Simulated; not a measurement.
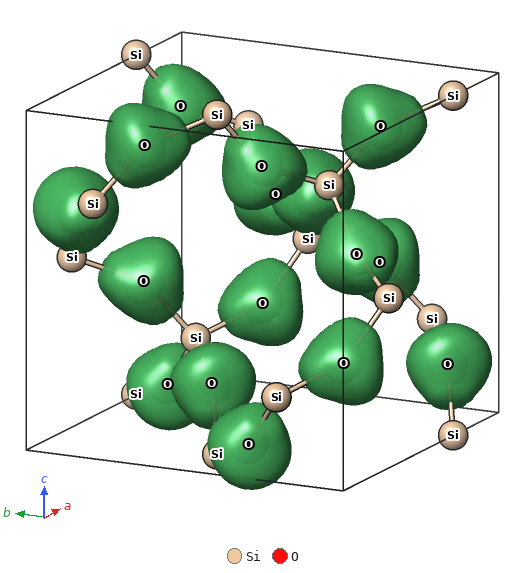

SiO2. Isosurface of the electron localisation function at 0.75 (green), seen at an oblique angle. Core shells and regions of very low density are left out. Sticks mark near contacts.

Space group P2₁2₁2₁; the program warned that the cutoff is below the recommended one.

These are results of an electronic-structure code, DFT, PBE, plane-wave PAW, default files, scalar-relativistic, not measurements.

The calculation's input:

```
crystal:
  lattice:
    - [7.09, 0.0, 0.0]
    - [0.0, 7.22, 0.0]
    - [0.0, 0.0, 7.3]
  atoms:
    - { symbol: Si, position: [0.5001389268, 0.4996416926, 0.460467822] }
    - { symbol: Si, position: [-0.0001389268, 0.5003583074, 0.960467822] }
    - { symbol: Si, position: [0.4998610732, 0.9996416926, 0.039532178] }
    - { symbol: Si, position: [1.0001389268, 0.0003583074, 0.539532178] }
    - { symbol: Si, position: [0.7082298217, 0.7503496778, 0.7495492782] }
    - { symbol: Si, position: [0.7917701783, 0.2496503222, 0.2495492782] }
    - { symbol: Si, position: [0.2917701783, 0.2503496778, 0.7504507218] }
    - { symbol: Si, position: [0.2082298217, 0.7496503222, 0.2504507218] }
    - { symbol: O, position: [0.5768184782, 0.6701019298, 0.5852926462] }
    - { symbol: O, position: [0.9231815218, 0.3298980702, 0.0852926462] }
    - { symbol: O, position: [0.4231815218, 0.1701019298, 0.9147073538] }
    - { symbol: O, position: [0.0768184782, 0.8298980702, 0.4147073538] }
    - { symbol: O, position: [0.1657172939, 0.0802198364, 0.6715158244] }
    - { symbol: O, position: [0.3342827061, 0.9197801636, 0.1715158244] }
    - { symbol: O, position: [0.8342827061, 0.5802198364, 0.8284841756] }
    - { symbol: O, position: [0.6657172939, 0.4197801636, 0.3284841756] }
    - { symbol: O, position: [0.075630801, 0.6699930948, 0.0867849238] }
    - { symbol: O, position: [0.424369199, 0.3300069052, 0.5867849238] }
    - { symbol: O, position: [0.924369199, 0.1699930948, 0.4132150762] }
    - { symbol: O, position: [0.575630801, 0.8300069052, 0.9132150762] }
    - { symbol: O, position: [0.666300011, 0.0789018531, 0.1709705684] }
    - { symbol: O, position: [0.833699989, 0.9210981469, 0.6709705684] }
    - { symbol: O, position: [0.333699989, 0.5789018531, 0.3290294316] }
    - { symbol: O, position: [0.166300011, 0.4210981469, 0.8290294316] }
kpoints:
  mp_grid: { grid: [3, 3, 3] }
scf:
  occupations: { method: fermi_dirac, width: 0.02 }
hamiltonian:
  xc: pbe
  pseudopotentials: { kind: paw }
output:
  forces: true
  stress: true
  populations: true
  efg: { quadrupole_moments_barn: { O: -0.02558 }, contact_densities: true }
  write_density: true
  write_potential: true
  elf: true
  volumetric_format: npy
basis:
  ecutwfc: 350
```

Launched as:

```sh
dft run input.yaml --threads 1 --pin off --max-ram 3072MiB --backend cpu --events-out ev --progress --plain --runs-dir out
```

Below, planes, directions and counts refer to the standardised cell (a = 7.09 Å, b = 7.30 Å, c = 7.22 Å, α = 90.00°, β = 90.00°, γ = 90.00°).

**Describe the localisation domains.**

The ELF exceeds this value in 16 regions on O in which the atom's valence shell and bonds are merged, counted in one cell of 24 atoms. Regions shared between cells count once.

Values along some short contacts:
Si–O (1.62 Å): the ELF peaks at about 0.85 between the atoms, as expected for a shared but strongly polarised pair.

A run of the calculation behind this (24 atoms in its input) took 18 s of wall time on one thread of Intel Xeon 6975P-C (Granite Rapids). The host was shared, and the program was a development build.
